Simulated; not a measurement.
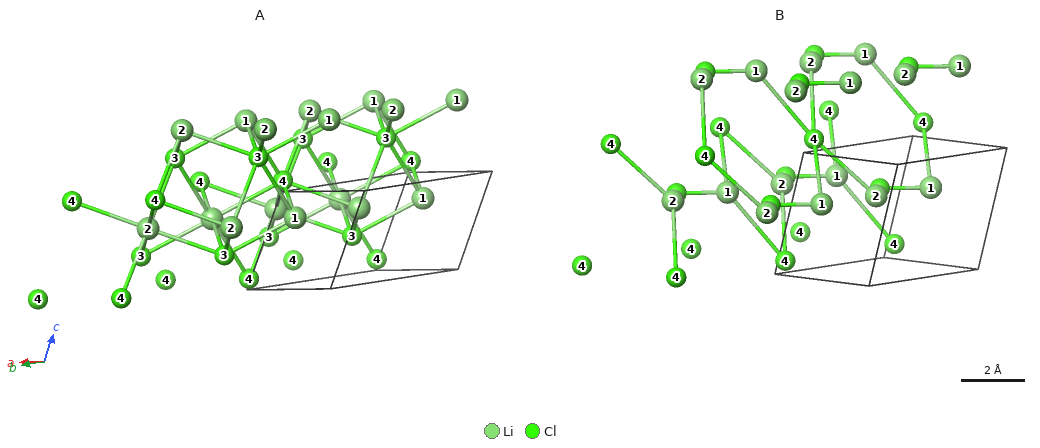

Two geometries of solid LiCl (built on the random type) (coarse preliminary run), drawn at one scale. One is the start of a relaxation, the other its converged end. A ball-and-stick model of the cell of the calculation, repeated 2 × 2 × 2 with one cell outlined, seen from a free direction.

The calculation used an electronic-structure code, DFT PBE, scalar-relativistic, plane waves, PAW. (plane-wave cutoff 420 eV; k-point mesh 4 × 4 × 4; occupations gaussian; smearing width 0.1 eV; no spin polarisation; cell and atoms relaxed; force threshold 0.04 eV/Å; at most 70 steps)

### Which of the two is the end point?

Structure A is the relaxed one. Case: random cell with space group Pm (No. 6). The largest move relative to the cell is that of Cl3, 0.83 Å along −c. Largest moves by element: Cl 0.83 Å, Li 0.54 Å. Cell: a 4.055 → 3.607 Å (−11.0 %), b 5.179 → 6.063 Å (+17.1 %), c 4.217 → 3.609 Å (−14.4 %), β 107.1° → 119.9°. Volume −19.2 %. Among the contacts that change: Li1–Cl3 4.251 → 2.590 Å, Li1–Cl3 (another image) 1.649 → 2.564 Å, Li1–Cl4 3.391 → 2.578 Å, Li1–Cl3 (another image) 3.298 → 2.577 Å. New near contacts form: Li1–Cl3 (3.30 → 2.58 Å), Li1–Cl3 (4.25 → 2.59 Å), Li1–Cl4 (3.39 → 2.58 Å), Li2–Cl3 (3.30 → 2.58 Å). Bond angles that change, for instance: Li1–Cl4–Li2 171.9° → 132.5°, Cl3–Li1–Cl4 129.9° → 91.4°, Cl4–Li1–Cl4 123.9° → 89.1°. The space group, which depends on the tolerance, stays Pm (No. 6). After 7 accepted moves (8 points after the start) the energy has fallen by 4.694 eV per cell of the calculation. Largest force component: 9.8 eV/Å at the start, 0.012 eV/Å at the end. The pressure goes from 16.71 to −0.04 GPa. The SCF was repeated once at an unchanged geometry on a basis and grid sized afresh for the cell, which shifted the energy by 1.0 meV per cell of the calculation at most.

Time and hardware: the PBE cell relaxation behind this (4 atoms in its input) took 45 s (wall time) on one thread of Arm Neoverse V1, with a peak memory of 0.35 GiB. The command was `dft run input.yaml --threads 1 --pin off --max-ram 2560MiB --backend cpu --events-out ev --progress --plain --runs-dir out`. The host was shared with other jobs. The program was a development build.
